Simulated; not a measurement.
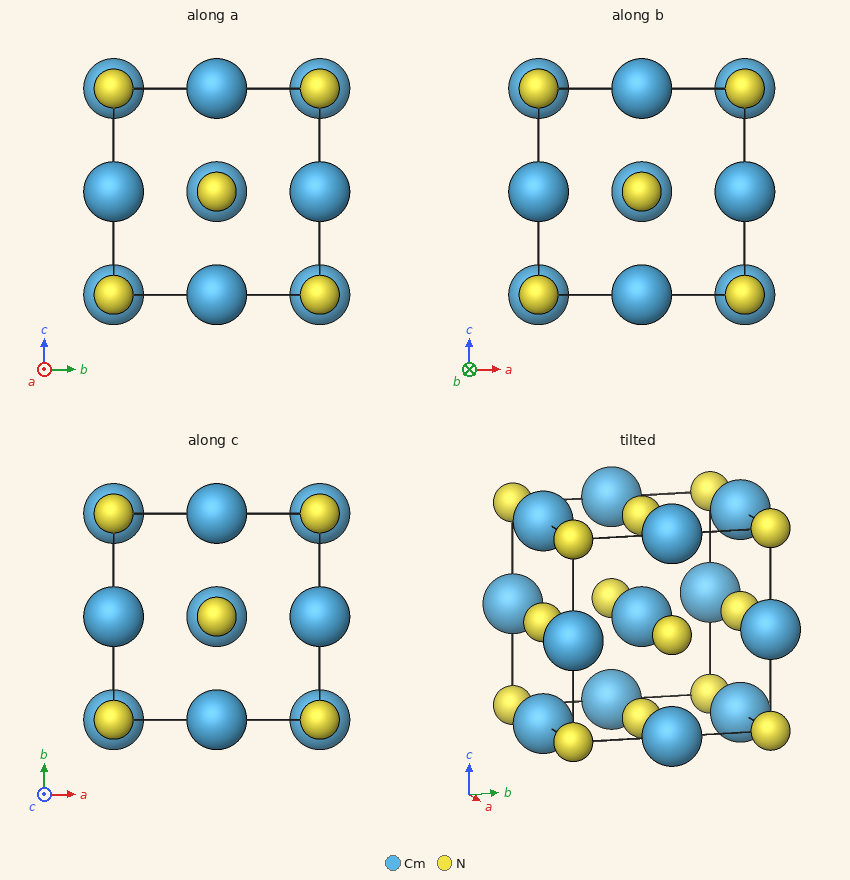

View along the a axis, along the b axis, along the c axis and slightly off an axis, drawn as a spheres-only model. One conventional unit cell is outlined, and atoms on its boundary appear in each equivalent place.

Lattice parameters: a = 4.9441 Å, b = 4.9441 Å, c = 4.9441 Å, α = 90.000°, β = 90.000°, γ = 90.000°.

Question: Transcribe the picture into a CIF with its space group and independent sites.

Answer:
```cif
data_structure
_symmetry_space_group_name_H-M 'F m -3 m'
_symmetry_Int_Tables_number 225
_cell_length_a 4.9441
_cell_length_b 4.9441
_cell_length_c 4.9441
_cell_angle_alpha 90.000
_cell_angle_beta 90.000
_cell_angle_gamma 90.000
_cell_volume 120.86
loop_
_atom_site_label
_atom_site_type_symbol
_atom_site_symmetry_multiplicity
_atom_site_Wyckoff_symbol
_atom_site_fract_x
_atom_site_fract_y
_atom_site_fract_z
_atom_site_occupancy
Cm1 Cm 4 b 0.5000 0.0000 0.0000 1
N1 N 4 a 0.0000 0.0000 0.0000 1
```

The initial geometry was a structure type filled with these elements by a generator (whether the compound takes this form wasn't checked). Earlier steps of the study may have refined or changed the cell and positions. The program was used for an electronic-structure calculation on it.

Cost: the PBEsol elastic-constant run behind this (2 atoms in its input) took 50 s of wall time on 4 threads (processor not recorded). The program was a development build.
